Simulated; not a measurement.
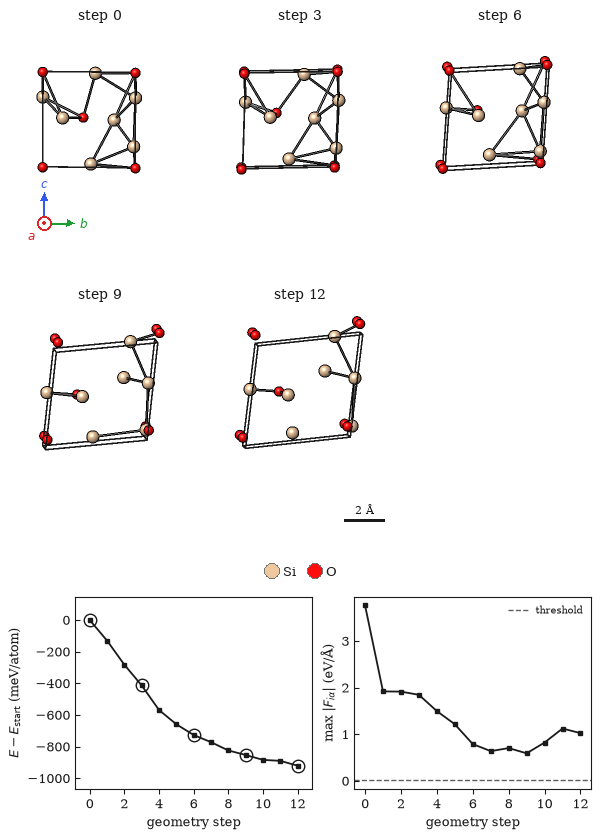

Frames of a relaxation of crystalline Si3O (built on the A15_223 type) (coarse preliminary run), marked on the history of the run. The picture is a ball-and-stick view of the cell of the calculation, reduced to other axes, seen along the a axis. Lengths and directions refer to the drawn axes.

Case: A15 type (Pm-3n, No. 223); cell x1, atoms moved at random (sigma 0.15 Å) and cell strained at random (1.5 %), then relaxed without symmetry.

Computed with DFT PBE, scalar-relativistic, plane waves, PAW. Settings: plane-wave cutoff 420 eV; k-point mesh 6 × 6 × 6; occupations gaussian; smearing width 0.1 eV; no spin polarisation; cell and atoms relaxed; force threshold 0.015 eV/Å; at most 120 steps.

### What happens along the run?

The run was cut off at its time limit before the relaxation converged, so the last structure is only a point on the way. After 12 geometry steps the energy has fallen by 920 meV per atom. The largest force component goes from 3.8 to 1 eV/Å. The pressure goes from 1.72 to 1.20 GPa. The largest move relative to the cell is that of an O atom, 1.11 Å along [1 −1 0]. By element the largest moves are O 1.11 Å, Si 0.99 Å. The drawn cell changes as follows: a 4.719 → 4.316 Å (−8.6 %), b 4.742 → 5.387 Å (+13.6 %), c 4.877 → 5.286 Å (+8.4 %), α 90.6° → 77.0°, β 91.1° → 93.9°, γ 91.1° → 87.5°; the volume changes by +9.3 %. Among the contacts that change: Si–Si 2.846 → 4.324 Å, O–Si 2.563 → 4.004 Å, Si–Si 3.011 → 4.277 Å, Si–Si 2.132 → 3.364 Å. Near contacts open: Si–Si (2.13 → 3.36 Å). Bond angles that change, for instance: Si–Si–Si 164.0° → 111.2°, Si–Si–Si 121.8° → 158.1°, Si–Si–Si 116.3° → 151.6°. The space group stays P1 (No. 1). From step 0 to 3: an O atom moves most (0.53 Å), volume +2.0 %, energy −413 meV per atom. From step 3 to 6: a Si atom moves most (0.59 Å), volume +6.3 %, energy −313 meV per atom. From step 6 to 9: an O atom moves most (0.56 Å), volume −1.2 %, energy −126 meV per atom. From step 9 to 12: a Si atom moves most (0.25 Å), volume +2.0 %, energy −67.5 meV per atom.

```csv
step,"E − E(0), meV/atom","largest force component, eV/Å","pressure, GPa","volume, Å³/atom"
0,0.00,3.7630,1.72,13.637
1,-129.85,1.9199,-0.67,13.777
2,-282.26,1.9160,-0.64,13.848
3,-413.35,1.8466,1.77,13.908
4,-568.24,1.4981,2.36,14.226
5,-658.40,1.2154,2.78,14.539
6,-726.22,0.7907,0.98,14.789
7,-771.48,0.6391,0.15,14.803
8,-823.80,0.7047,-1.05,14.741
9,-852.63,0.5922,0.23,14.617
10,-883.40,0.8238,0.62,14.842
11,-889.63,1.1243,-0.27,14.892
12,-920.14,1.0250,1.20,14.903
```

Timing: the PBE cell relaxation behind this (8 atoms in its input) was stopped at its time limit after 7 min of wall time on one thread of Intel Xeon Platinum 8375C (Ice Lake), with a peak memory of 0.57 GiB. Launch command: `dft run input.yaml --threads 1 --pin off --max-ram 2560MiB --backend cpu --events-out ev --progress --plain --runs-dir out`. The host was shared with other jobs. The program was a development build.
